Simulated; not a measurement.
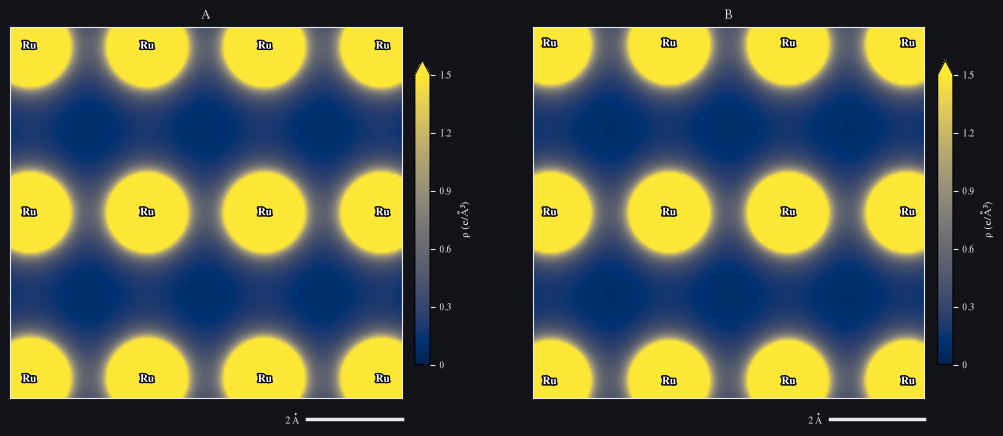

Ru. The valence charge density (pseudo) of two cells that differ in size, on the (011) plane of each (indices in the axes of the calculation cell), at one length scale and on one colour scale; one has 15.3 and the other 16.0 Å³ an atom.

These are results of DFT, BLYP, plane waves (420 eV) with PAW, scalar-relativistic, not measurements.

In a PAW calculation such maps are meaningful between the atoms, not at the nuclei.

The larger cell:

```
CELL_PARAMETERS angstrom
2.51947 0.00000 0.00000
0.00000 2.51947 0.00000
0.00000 0.00000 2.51947
ATOMIC_POSITIONS crystal
Ru 0.00000 0.00000 0.00000
```

The smaller cell: a = 2.484 Å, b = 2.484 Å, c = 2.484 Å, α = 90.00°, β = 90.00°, γ = 90.00°.

Which panel shows the smaller cell, and what does the compression change?

Panel A is the smaller cell, by 4 % in volume. From the larger cell to the smaller, the shortest Ru–Ru contact goes from 2.52 to 2.48 Å, and the density at its midpoint from 0.51 to 0.54 e/Å³; the pressure goes from 9 to 19 GPa.

Time and hardware: of two timed runs behind this (BLYP equation of state), the shorter needed 0.98 s of wall time and the longer 0.99 s, on 2 threads (processor not recorded). The program was a development build.
